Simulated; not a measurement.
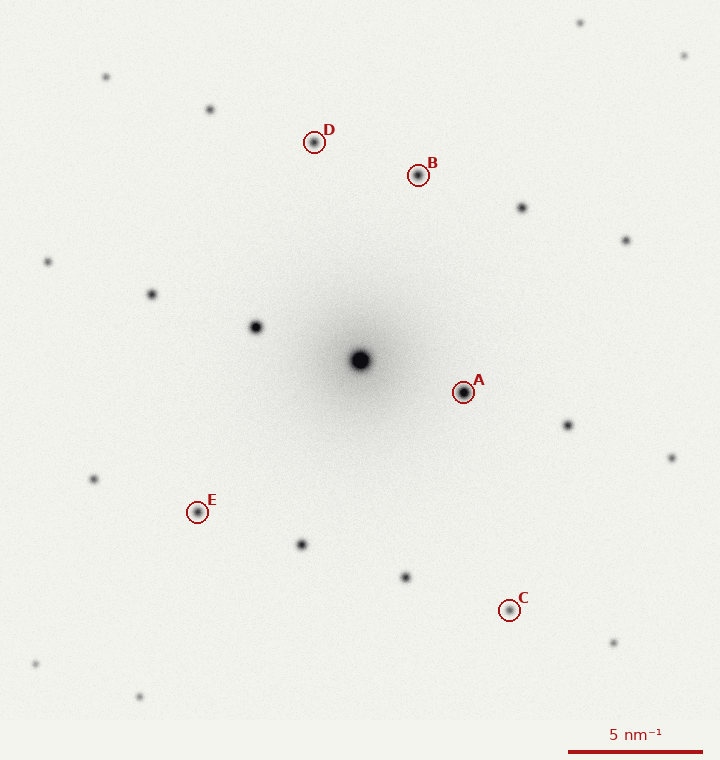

The pattern is a kinematic simulation for 100 kV electrons (no multiple scattering; isotropic B = 0.8 Å²). The zone axis points towards the electron source and the pattern is seen from the source side.

The sample is W, space group P6_3/mmc (No. 194), a = 2.753 Å, c = 4.892 Å (hexagonal axes). Structure: the input geometry of an electronic-structure calculation (not necessarily at equilibrium); the starting structure was generated, so it need not be a known form of this composition.

Spot A is indexed 0 0 -2 and spot B -1 2 0.

### Give hkl for C, D, E.

C = 2A − B = 1 -2 -4 (d = 0.914 Å). D = −A + B = -1 2 2 (d = 1.200 Å). E = −A − B = 1 -2 2 (d = 1.200 Å).

### Find the zone axis.

The cross product of A and B is parallel to [210]; every spot obeys hu + kv + lw = 0.

Run time: the calculation behind this (2 atoms in its input) took 3.1 s of wall time on 2 threads of Arm Neoverse V1. The host was shared, so the time is rough. The program was a development build.
